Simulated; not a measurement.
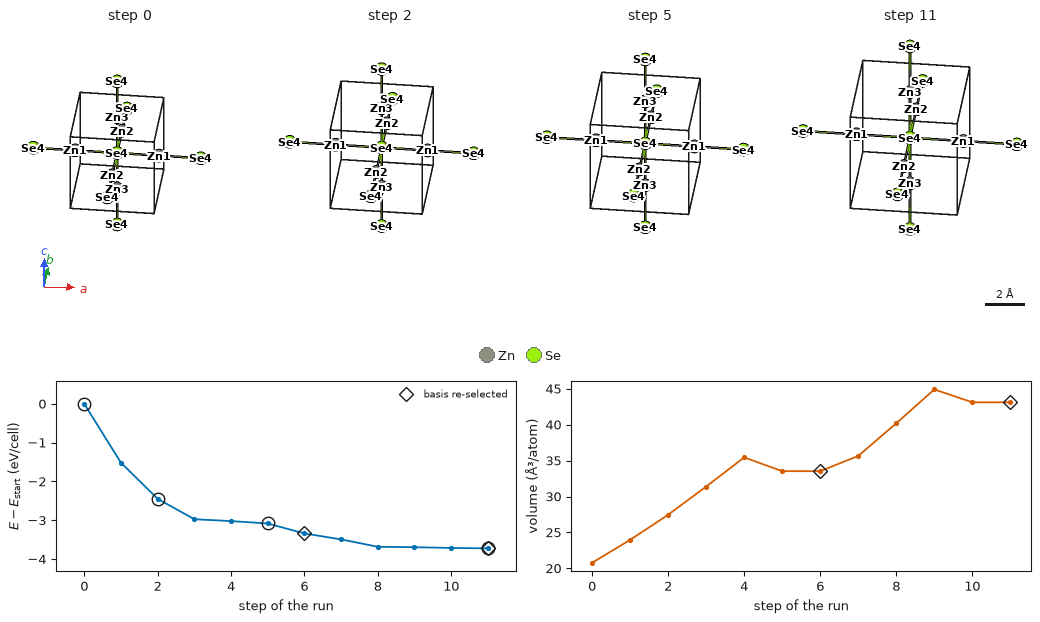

Frames of a relaxation of a crystal of Zn3Se (a generated structure, set up in Pm-3m) (coarse preliminary run), marked on the history of the run. Style: ball-and-stick. Shown: the cell of the calculation, from a free direction.

Method: DFT PBE, scalar-relativistic, plane waves, PAW. Settings: plane-wave cutoff 420 eV; k-point mesh 4 × 4 × 4; occupations gaussian; smearing width 0.1 eV; no spin polarisation; cell and atoms relaxed; force threshold 0.04 eV/Å; at most 70 steps.

Q: What happens along the run?

A: The atoms keep their places relative to the cell (all moves are under 0.005 Å). The drawn cell changes as follows: a = b = c 4.364 → 5.566 Å (+27.6 %); the volume changes by +107.6 %. Among the contacts that change: Zn1–Se4 2.182 → 2.783 Å. The space group stays Pm-3m (No. 221). The energy falls by 3.723 eV per cell of the calculation in 9 accepted moves (11 points after the start). All forces vanish by symmetry, so only the cell relaxes. The pressure goes from 26.74 to −0.02 GPa. At 2 points the geometry stayed and the basis and grid were re-selected for the new cell (energy shift of 0.257 eV per cell of the calculation at most each time). Energy changes below include the shifts from bases selected anew. From step 0 to 2: volume +32.2 %, energy −2.446 eV per cell of the calculation. From step 2 to 5: volume +22.1 %, energy −0.635 eV per cell of the calculation. From step 5 to 11: volume +28.6 %, energy −0.641 eV per cell of the calculation.

| step | E − E(0), meV/atom | pressure, GPa | volume, Å³/atom | note |
| --- | --- | --- | --- | --- |
| 0 | 0.00 | 26.74 | 20.771 |  |
| 1 | -379.21 | 13.69 | 23.959 |  |
| 2 | -611.61 | 7.90 | 27.458 |  |
| 3 | -742.99 | 3.52 | 31.384 |  |
| 4 | -755.12 | -2.77 | 35.444 |  |
| 5 | -770.46 | 0.38 | 33.531 |  |
| 6 | -834.63 | 3.68 | 33.531 | same geometry, new basis |
| 7 | -872.98 | 2.36 | 35.651 |  |
| 8 | -920.53 | 1.07 | 40.194 |  |
| 9 | -923.16 | -0.69 | 44.912 |  |
| 10 | -928.15 | -0.08 | 43.118 |  |
| 11 | -930.64 | -0.02 | 43.118 | same geometry, new basis |

Cost: the PBE cell relaxation behind this (4 atoms in its input) took 35 s of wall time on one thread of Arm Neoverse V2, with a peak memory of 0.41 GiB. Command: `dft run input.yaml --threads 1 --pin off --max-ram 2560MiB --backend cpu --events-out ev --progress --plain --runs-dir out`. The host was shared, so the time is rough. The program was a development build.
